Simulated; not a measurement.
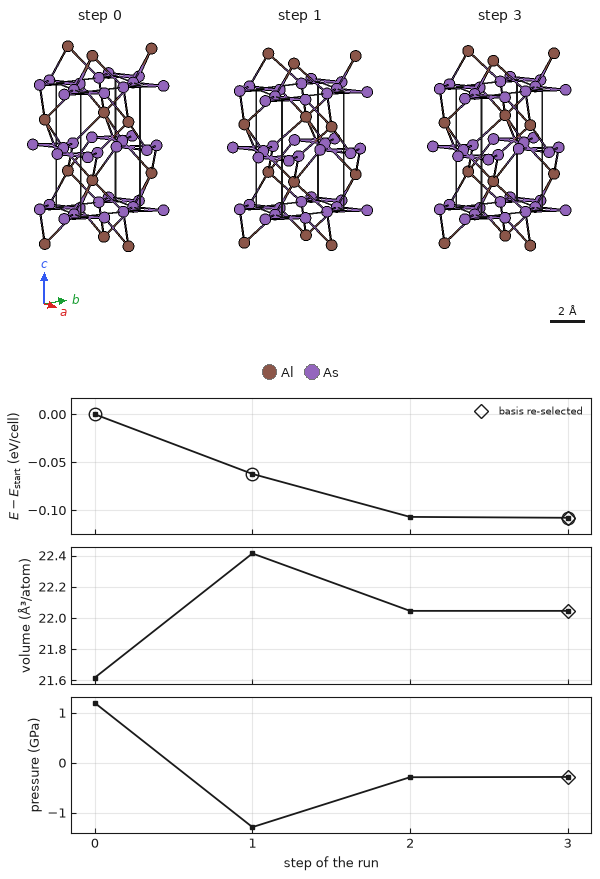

Frames of a relaxation of a crystal of AlAs3 (a generated structure, set up in P6_322) (coarse preliminary run), marked on the history of the run. Style: ball-and-stick. Shown: the cell of the calculation, slightly off an axis.

Theory: DFT PBE, scalar-relativistic, plane waves, PAW.

The input:
```yaml
crystal:
  lattice:
    - [5.156489126, 0.0, 0.0]
    - [-2.578244563, 4.4656505775, 0.0]
    - [0.0, 0.0, 7.5102783471]
  atoms:
    - { symbol: Al, position: [0.6666666667, 0.3333333333, 0.25] }
    - { symbol: Al, position: [0.3333333333, 0.6666666667, 0.75] }
    - { symbol: As, position: [0.2812632882, 0.2812632882, 0.0] }
    - { symbol: As, position: [0.7187367118, 0.7187367118, 0.5] }
    - { symbol: As, position: [0.2812632882, 0.0, 0.5] }
    - { symbol: As, position: [0.0, 0.7187367118, 0.0] }
    - { symbol: As, position: [0.7187367118, 0.0, 0.0] }
    - { symbol: As, position: [0.0, 0.2812632882, 0.5] }
basis:
  ecutwfc: 420
kpoints:
  mp_grid: { grid: [6, 6, 2] }
hamiltonian:
  xc: pbe
scf:
  occupations: { method: gaussian, width: 0.1 }
  lower_state_search: "off"
output:
  forces: true
  stress: true
  eigenvalues: true
relax:
  adjacent_minimum: "off"
  f_tol: 0.04
  max_steps: 70
  cell: { stress_tol: 0.4 }
```

Command:
```bash
dft run input.yaml --threads 1 --pin off --max-ram 2560MiB --backend cpu --events-out ev --progress --plain --runs-dir out
```

What happens along the run?

Answer. The largest moves relative to the cell, 0.041 Å, are those of As3, As4, As5, As6, As7 and As8. As8 goes along −b. Al stays in place. Cell: a = b 5.156 → 5.291 Å (+2.6 %), c 7.510 → 7.275 Å (−3.1 %). Volume +2.0 %. Some distances before and after: Al1–As3 2.648 → 2.660 Å, As3–As6 2.512 → 2.507 Å. Bond angles that change, for instance: As3–Al1–As5 98.9° → 94.8°, Al1–As3–Al2 129.6° → 126.5°, As3–Al1–As6 75.3° → 78.4°. The space group stays P6_322 (No. 182). The energy falls by 0.108 eV per cell of the calculation in 2 accepted moves (3 points after the start). The largest force component goes from 0.1 to 0.024 eV/Å. The pressure goes from 1.20 to −0.28 GPa. The SCF was repeated once at an unchanged geometry on a basis and grid sized afresh for the cell, which shifted the energy by 0.9 meV per cell of the calculation at most. Energy changes below include the shifts from bases selected anew. From step 0 to 1: As atoms move most (0.06 Å), volume +3.7 %, energy −62.1 meV per cell of the calculation. From step 1 to 3: As atoms move most (0.02 Å), volume −1.6 %, energy −45.7 meV per cell of the calculation.

```csv
step,"E − E(0), meV/atom","largest force component, eV/Å","pressure, GPa","volume, Å³/atom",note
0,0.00,0.1016,1.20,21.617,
1,-7.77,0.0134,-1.29,22.413,
2,-13.36,0.0239,-0.29,22.045,
3,-13.48,0.0241,-0.28,22.045,"same geometry, new basis"
```

Limits of the set-up: the k-point mesh may be coarse for a cell with partly filled bands.

Cost: the PBE cell relaxation behind this (8 atoms in its input) took 49 s on one thread of Arm Neoverse V1, with a peak memory of 0.43 GiB. The host was shared, so the time is rough. The program was a development build.
